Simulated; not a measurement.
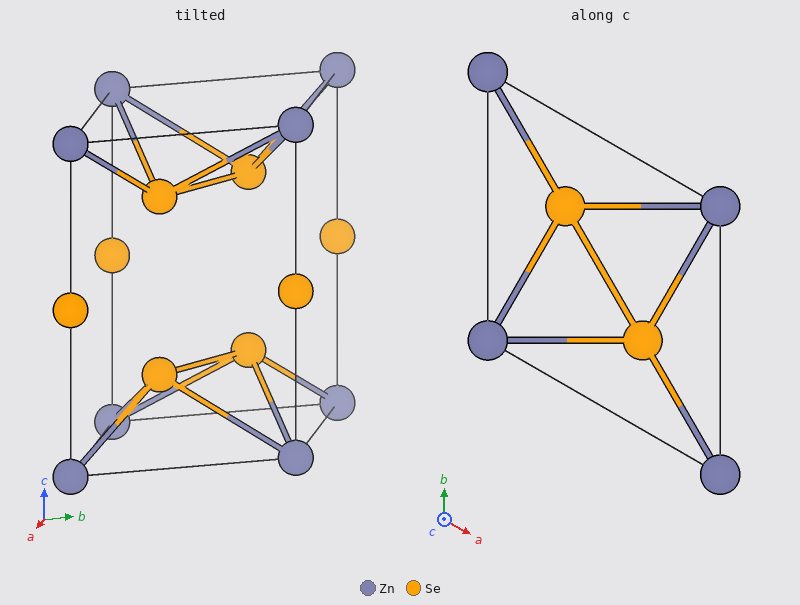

View slightly off an axis and along the c axis, drawn as a ball-and-stick model. The box is the conventional unit cell; atoms on or close to its faces, edges and corners are drawn wherever they repeat. Cell: a = 4.69 Å, b = 4.69 Å, c = 6.69 Å, α = 90.00°, β = 90.00°, γ = 120.00°.

It goes back to a random cell made by a generator, so it need not be a real form of the compound. Earlier steps of the study may have refined or changed the cell and positions. It went into a calculation with the program.

Q: Explain the picture.

A: Chemical formula ZnSe₅. Space group P6/mmm (No. 191), lattice primitive hexagonal. Atoms per cell: 6 (1 Zn, 5 Se). By contacts within bonding range, the coordination numbers are Zn 12 and Se 0 to 6 (mean 4.8).

Calculation details: unnamed code, DFT PBE, scalar-relativistic, plane waves, PAW; a kinetic-energy cutoff of 420 eV, Brillouin-zone sampling on a 12×12×6 mesh, Gaussian smearing of 0.1 eV, no spin polarisation.

Q: Is the electronic structure metallic or gapped?

A: No gap: in this calculation bands cross the Fermi level.

Q: What charge does Bader's analysis assign to each element?

A: Zn +0.50 e; Se -0.23 to -0.07 e.

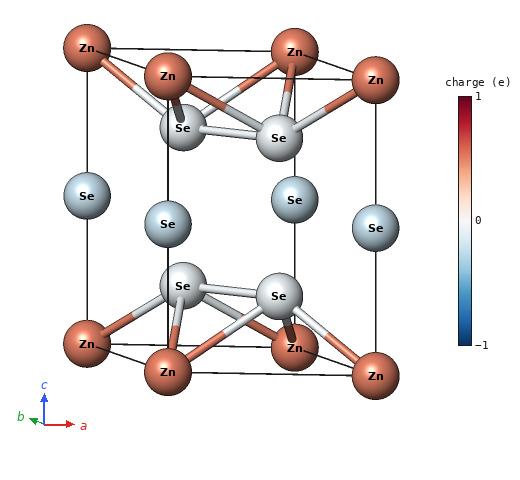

The atoms coloured by those charges. The run's cell of 6 atoms is drawn.

Q: Do the forces and the stress vanish for this geometry?

A: Yes. All forces vanish to within 0.01 eV/Å. The pressure is 0.0 GPa, close to zero.

A run of the PBE single point behind this (6 atoms in its input) took 2.4 min (wall time) on one thread of Arm Neoverse V1, with a peak memory of 0.87 GiB. Command: `dft run input.yaml --threads 1 --pin off --max-ram 2560MiB --backend cpu --events-out ev --progress --plain --runs-dir out`. The host was shared with other jobs. The program was a development build.
